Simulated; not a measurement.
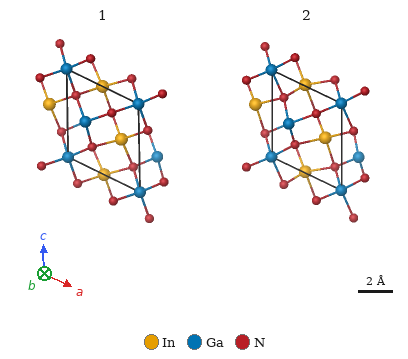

Two geometries of a crystal of InGaN2 (a generated structure, set up in P1) (coarse preliminary run), drawn at one scale. One is the start of a relaxation, the other its converged end. Style: ball-and-stick. Shown: the cell of the calculation, along the b axis.

Computed with DFT PBE, scalar-relativistic, plane waves, PAW. (plane-wave cutoff 420 eV; k-point mesh 4 × 4 × 4; occupations gaussian; smearing width 0.1 eV; no spin polarisation; cell and atoms relaxed; force threshold 0.025 eV/Å; at most 60 steps)

> Which one is relaxed?

Structure 1 is the relaxed one. Over 4 accepted moves (6 points after the start) the energy falls by 184 meV per atom. The largest force component goes from 3.7 to 0.0006 eV/Å. Pressure: 11.56 GPa at the start and 0.01 GPa at the end. The SCF was repeated twice at an unchanged geometry on a basis and grid sized afresh for the cell, which shifted the energy by 2.0 meV per atom at most. An N atom moves most relative to the cell: 0.22 Å roughly along [−3 −1 0]. By element the largest moves are N 0.22 Å, In 0.21 Å, Ga 0.13 Å. Cell: a 4.665 → 4.817 Å (+3.2 %), b 4.766 → 4.817 Å (+1.1 %), c 5.754 → 5.836 Å (+1.4 %), β 113.0° → 114.4°, γ 90.4° → 90.0°. Volume +4.7 %. Near-neighbour distances that change, for instance: In–N 2.471 → 2.178 Å, In–N 1.910 → 2.178 Å, Ga–N 1.800 → 1.980 Å, Ga–N 2.099 → 1.980 Å. Among the angles between lasting bonds that change: In–N–Ga 125.4° → 108.6°, N–In–N 119.0° → 107.2°, N–Ga–N 101.3° → 111.0°. The space group (tolerance 0.01 Å) goes from P1 (No. 1) to I-42d (No. 122). Cost: 27 s on 4 threads of Arm Neoverse V2, with other jobs on the host, peak memory 0.51 GiB.
